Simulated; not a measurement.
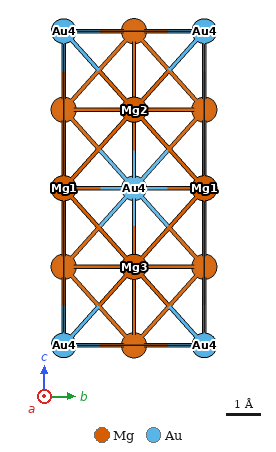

Crystalline Mg$_{3}$Au (built on the TiAl3 (D0_22)_139 type), before the relaxation. The picture is a ball-and-stick view of the conventional cell (2 times the calculation's cell), seen along the a axis. Lengths and directions refer to the drawn axes.

Case: TiAl3 (D0_22) type (I4/mmm, No. 139).

Method: DFT PBE, scalar-relativistic, plane waves, PAW.

The input:
```yaml
crystal:
  lattice:
    - [-2.0772791727, 2.0772791727, 4.640156074]
    - [2.0772791727, -2.0772791727, 4.640156074]
    - [2.0772791727, 2.0772791727, -4.640156074]
  atoms:
    - { symbol: Mg, position: [0.5, 0.5, 0.0] }
    - { symbol: Mg, position: [0.25, 0.75, 0.5] }
    - { symbol: Mg, position: [0.75, 0.25, 0.5] }
    - { symbol: Au, position: [0.0, 0.0, 0.0] }
basis:
  ecutwfc: 420
kpoints:
  mp_grid: { grid: [16, 16, 16] }
hamiltonian:
  xc: pbe
scf:
  occupations: { method: gaussian, width: 0.1 }
output:
  forces: true
  stress: true
  eigenvalues: true
relax:
  adjacent_minimum: "off"
  f_tol: 0.01
  max_steps: 80
  cell: { stress_tol: 0.05 }
```

Command:
```bash
dft run input.yaml --threads 1 --pin off --max-ram 2560MiB --backend cpu --events-out ev --progress --plain --runs-dir out
```

Question: Predict the outcome.

Answer: The energy falls by 0.114 eV per cell of the calculation in 4 accepted moves (5 points after the start). All forces vanish by symmetry, so only the cell relaxes. Pressure: −1.15 GPa at the start and 0.03 GPa at the end. The SCF was repeated once at an unchanged geometry on a basis and grid sized afresh for the cell, which shifted the energy by 0.1 meV per cell of the calculation at most. The atoms keep their places relative to the cell (all moves are under 0.005 Å). Cell: a = b 4.155 → 4.391 Å (+5.7 %), c 9.280 → 7.995 Å (−13.8 %). Volume −3.8 %. Among the contacts that change: Mg2–Mg3 2.938 → 3.105 Å, Mg1–Au4 2.938 → 3.105 Å, Mg1–Mg2 3.114 → 2.969 Å, Mg2–Au4 3.114 → 2.969 Å. The space group stays I4/mmm (No. 139).

The structure at the end:

```
Mg Au
1.0
    -2.19556    2.19556    3.99770
     2.19556   -2.19556    3.99770
     2.19556    2.19556   -3.99770
Mg Au
3 1
Direct
  0.50000 0.50000 0.00000
  0.25000 0.75000 0.50000
  0.75000 0.25000 0.50000
  0.00000 0.00000 0.00000
```

After the run, drawn alike:

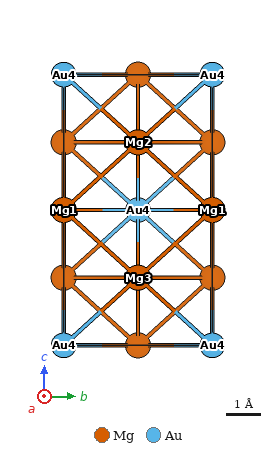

Timing: the PBE cell relaxation behind this (4 atoms in its input) needed 3.4 min of wall time on one thread of Arm Neoverse V2, with a peak memory of 0.82 GiB. The host was shared with other jobs. The program was a development build.
